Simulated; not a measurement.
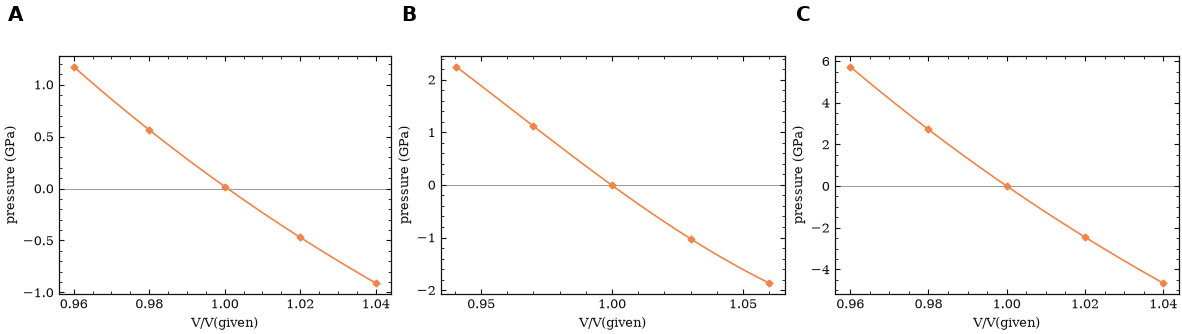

Each panel shows the pressure against V/V(given) for one of these solids: BAs, Fm-3m (No. 225), 12.3 Å³/atom; LiBr, Fm-3m (No. 225), 20.9 Å³/atom; Ti, Fd-3m (No. 227), 22.9 Å³/atom.

Method: periodic Kohn-Sham DFT of a crystal at fixed atoms, scaled to the stated factor times the given cell; pressure positive in compression. Level: PBE.

**Match the panels to the solids.**

A is LiBr (pressure from −0.910 GPa to 1.172 GPa); B is Ti (pressure from −1.866 GPa to 2.245 GPa); C is BAs (pressure from −4.7 GPa to 5.7 GPa).

Run times: 15 timed runs behind this (inputs of 2 atoms) took 2 to 26 s of wall time each (median 2.4 s), on one thread (processor not recorded). The program was a development build.
